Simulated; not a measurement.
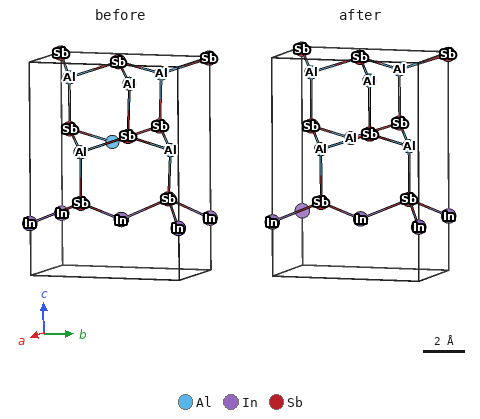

The structure of a crystal of Al₂InSb₃ (a generated structure, set up in P1) (coarse preliminary run) before (left) and after (right) a relaxation, at one scale.

The picture is a ball-and-stick view of the cell of the calculation, seen slightly off an axis.

The calculation used DFT PBE, scalar-relativistic, plane waves, PAW. Settings: plane-wave cutoff 420 eV; k-point mesh 4 × 2 × 2; occupations gaussian; smearing width 0.1 eV; no spin polarisation; cell and atoms relaxed; force threshold 0.025 eV/Å; at most 60 steps.

Describe what moved and what it gained.

Over 3 accepted moves (5 points after the start) the energy falls by 52.8 meV per atom. Largest force component: 1.9 eV/Å at the start, 0.0045 eV/Å at the end. The pressure goes from 0.71 to 0.00 GPa. The line search rejected the trial step at point 1 of the run, counted from 0. The SCF was repeated once at an unchanged geometry on a basis and grid sized afresh for the cell, which shifted the energy by less than 0.05 meV per atom at most. The largest move relative to the cell is that of a Sb atom, 0.11 Å along [−1 1 −1]. By element the largest moves are Sb 0.11 Å, Al 0.09 Å, In 0.06 Å. Cell: a 4.589 → 4.521 Å (−1.5 %), b 7.816 → 7.747 Å (−0.9 %), c 10.756 → 11.000 Å (+2.3 %), β 88.9° → 90.0°, γ 91.9° → 90.0°. Volume −0.1 %. Among the contacts that change: Al–Sb 2.950 → 2.735 Å, Al–Sb 2.466 → 2.678 Å, In–Sb 2.680 → 2.859 Å, In–Sb 2.971 → 2.810 Å. Bond angles that change, for instance: Al–Sb–In 117.1° → 112.7°, Sb–Al–Sb 112.8° → 108.5°, Sb–Al–Sb 111.9° → 107.8°. The space group (tolerance 0.01 Å) goes from P1 (No. 1) to Cm (No. 8).

The PBE cell relaxation behind this (12 atoms in its input) took 49 s on 4 threads of Arm Neoverse V2, with a peak memory of 1 GiB. Command: `dft run input.yaml --threads 4 --pin off --max-ram 8192MiB --backend cpu --events-out ev --progress --plain --runs-dir out`. The host was shared, and the program was a development build.
